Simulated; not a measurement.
# H$_{2}$Pd$_{9}$ (slab): what the fields show

Input file:

```
crystal:
  lattice:
    - [2.7506453788, 0.0, 0.0]
    - [0.0, 2.7506453788, 0.0]
    - [0.0, 0.0, 32.56]
  atoms:
    - { symbol: Pd, position: [0.0, 0.0, 0.2610565111] }
    - { symbol: Pd, position: [0.5, 0.5, 0.3207923833] }
    - { symbol: Pd, position: [0.0, 0.0, 0.3805282555] }
    - { symbol: Pd, position: [0.5, 0.5, 0.4402641278] }
    - { symbol: Pd, position: [0.0, 0.0, 0.5] }
    - { symbol: Pd, position: [0.5, 0.5, 0.5597358722] }
    - { symbol: Pd, position: [0.0, 0.0, 0.6194717445] }
    - { symbol: Pd, position: [0.5, 0.5, 0.6792076167] }
    - { symbol: Pd, position: [0.0, 0.0, 0.7389434889] }
    - { symbol: H, position: [0.0, 0.0, 0.6790540541] }
    - { symbol: H, position: [0.0, 0.0, 0.3209459459] }
scf:
  occupations: { method: gaussian, width: 0.1 }
output:
  forces: true
  stress: false
  write_density: true
  write_potential: true
  elf: true
  volumetric_format: npy
hamiltonian:
  xc: pbe
efield:
  axis: 3
  dipole_correction: true
relax:
  f_tol: 0.003
kpoints:
  mp_grid: { grid: [16, 16, 1] }
```

Run with:

```sh
dft run input.yaml --threads 4 --pin off --max-ram 8192MiB --backend cpu --events-out ev --progress --plain --runs-dir out
```

The fields are those of the relaxed geometry.

Theory: DFT PBE, scalar-relativistic, plane waves, PAW.

In a PAW calculation such maps are meaningful between the atoms, not at the nuclei.

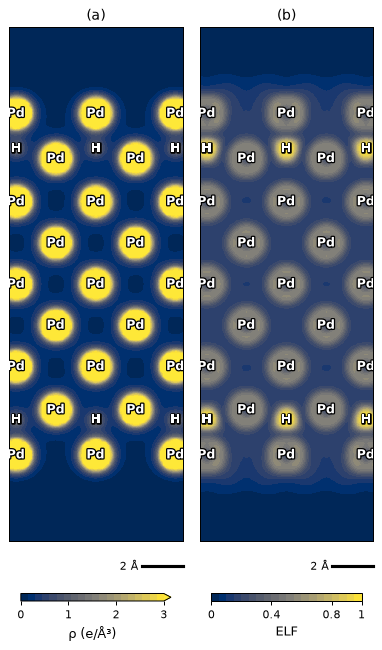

Figure 1. (a) valence charge density (pseudo); (b) ELF on the (110) plane of the calculation cell, a cut from vacuum to vacuum.

Describe what can be read from this map.

Answer.
- The plane passes through Pd and H nuclei.
- Pd–H (1.73 Å): ρ is about 1.4 e/Å³ halfway; the ELF climbs to about 0.95 towards the hydrogen.
- Pd–H (2.00 Å): ρ at the midpoint is about 0.7 e/Å³; the ELF climbs to about 0.95 towards the hydrogen.
- The density dies away to nearly zero in the vacuum.
- The features right at Pd lie inside the PAW spheres, where the map follows smoothed inner orbitals and isn't to be read closely.

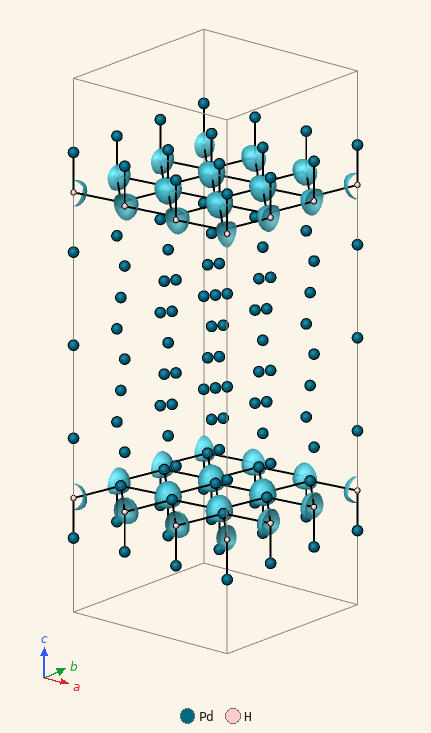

Figure 2. Isosurface of the ELF at 0.55 (cyan), seen at an oblique angle. Only the valence region is drawn (cores and ρ < 0.01 e/Å³ removed). Sticks mark near contacts.

Identify the bonds, lone pairs and shells in this picture.

Answer. The ELF exceeds this value in two regions around hydrogen nuclei, counted in one cell of 11 atoms. Counts are for one cell; the picture repeats the cell along the surface.

Metal or insulator at this level of theory?

Answer. It has no gap at the Fermi level in this calculation.

Run time: the PBE relaxation behind this (11 atoms in its input) needed 5.2 min (wall time) on 4 threads of Arm Neoverse V2, with a peak memory of 1.4 GiB. The host was shared, so the time is rough. The program was a development build.
